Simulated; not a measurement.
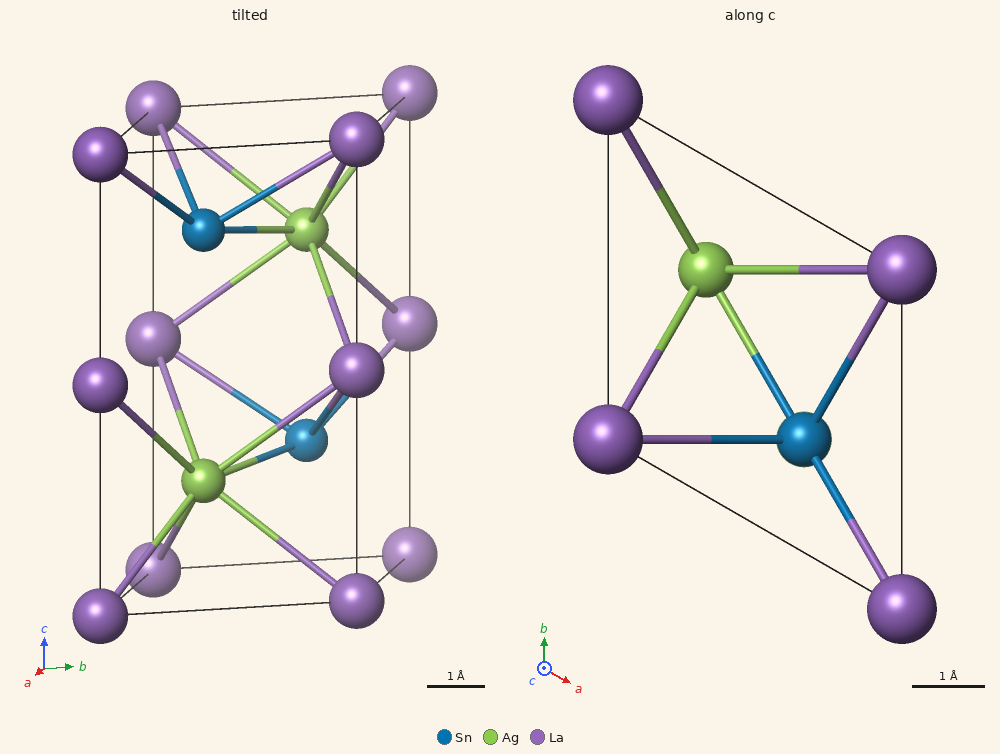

An orthographic ball-and-stick view of the structure, slightly off an axis and along the c axis. The edges of the conventional unit cell are marked. Cell: a = 4.77 Å, b = 4.77 Å, c = 8.27 Å, α = 90.00°, β = 90.00°, γ = 120.00°.

Provenance: a generated cell, made by putting these elements into a known structure type (the compound may or may not exist in this form); not relaxed. A calculation with the program used it as input.

Q: Notes on the structure:

A: The material is LaAgSn. The symmetry is that of P6_3mc (No. 186), on a primitive hexagonal lattice. With Z = 2, the cell contains 2 La, 2 Ag, 2 Sn. Taking every contact within bonding distance, one finds La 9, Ag 9 and Sn 6.

All computed values are from DFT, PAW plane waves, PBE, spin-orbit. Settings: a basis cut at 420 eV, k-points about 0.25 Å⁻¹ apart, cold smearing of 0.036 eV, no moments seeded, so the run stays non-magnetic, spinor wavefunctions.

Q: What is the band gap, if any?

A: No gap: in this calculation bands cross the Fermi level.

Q: What are the atomic charges by Bader's partition?

A: La +1.42 e; Ag -0.68 e; Sn -0.74 e.

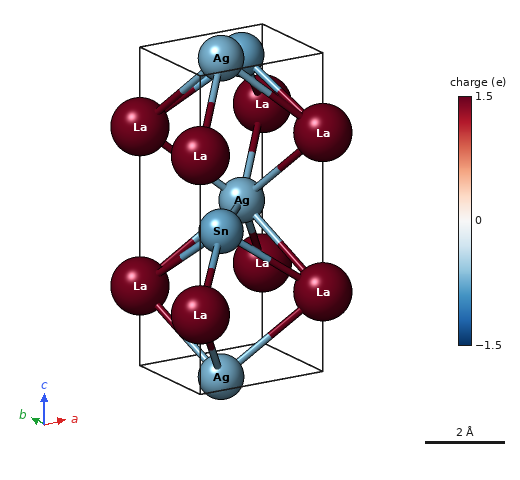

The atoms coloured by those charges. The run's cell of 6 atoms is drawn, so axes and origin can differ from the first picture.

Q: Do the forces and the stress vanish for this geometry?

A: No. The largest force is 0.55 eV/Å, on La. The pressure is 1.0 GPa. The stress isn't hydrostatic: its largest component is 1.8 GPa in size.

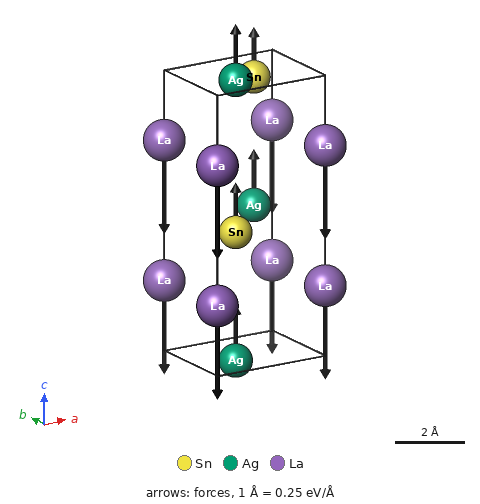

The forces as arrows. The run's cell of 6 atoms is drawn, so axes and origin can differ from the first picture.

The run behind this (6 atoms in its input) took 3.5 min of wall time on 2 threads of Arm Neoverse V2. Command: `dft run input.yaml --threads 2 --pin off --max-ram 5120MiB --backend cpu --events-out ev --progress --plain --runs-dir out`. The host was shared with other jobs. The program was a development build.
